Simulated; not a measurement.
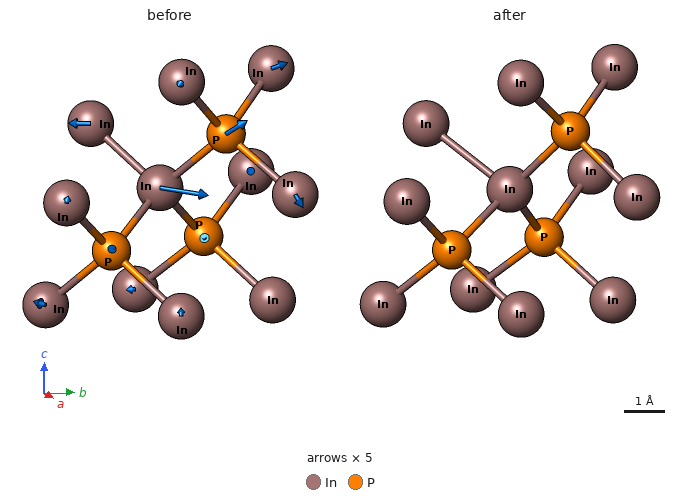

The structure of a defect cell of composition In$_{33}$P$_{31}$ (cell charge +1) before (left) and after (right) a relaxation, at one scale. The blue arrows give the displacements, magnified 5 times.

A ball-and-stick model of the atoms within 4.2 Å of the atom that moves most (axes of the cell of the calculation (origin shifted)), seen slightly off an axis.

These are results of DFT, PBEsol, PAW, plane waves, not measurements. Settings: plane-wave cutoff 420 eV; k-point mesh 1 × 1 × 1; mesh shifted by (0.25, 0.25, 0.25); collinear spin; atoms relaxed in a fixed cell; force threshold 0.03 eV/Å; at most 80 steps.

> What changed between the two?

The atom that moves furthest is an In atom (0.26 Å roughly along [1 2 0]). By element the largest moves are In 0.26 Å, P 0.14 Å. The cell stays as it was. Among the contacts that change: In–In 2.580 → 2.899 Å, In–P 2.498 → 2.560 Å, In–P 2.511 → 2.478 Å, In–P 2.518 → 2.545 Å. Bond angles that change, for instance: In–In–P 107.5° → 97.6°, P–In–P 111.2° → 119.3°, In–P–In 109.4° → 102.0°. After 5 geometry steps the energy has fallen by 1.041 eV per cell of the calculation. The largest force component goes from 1.2 to 0.015 eV/Å. Cost: 7.6 s on 1 × NVIDIA GB200 with 8 threads of Arm Neoverse-V2, peak memory 2.1 GiB.

Limits of the set-up: the cell is charged, on a uniform background, and energies carry no finite-size correction.
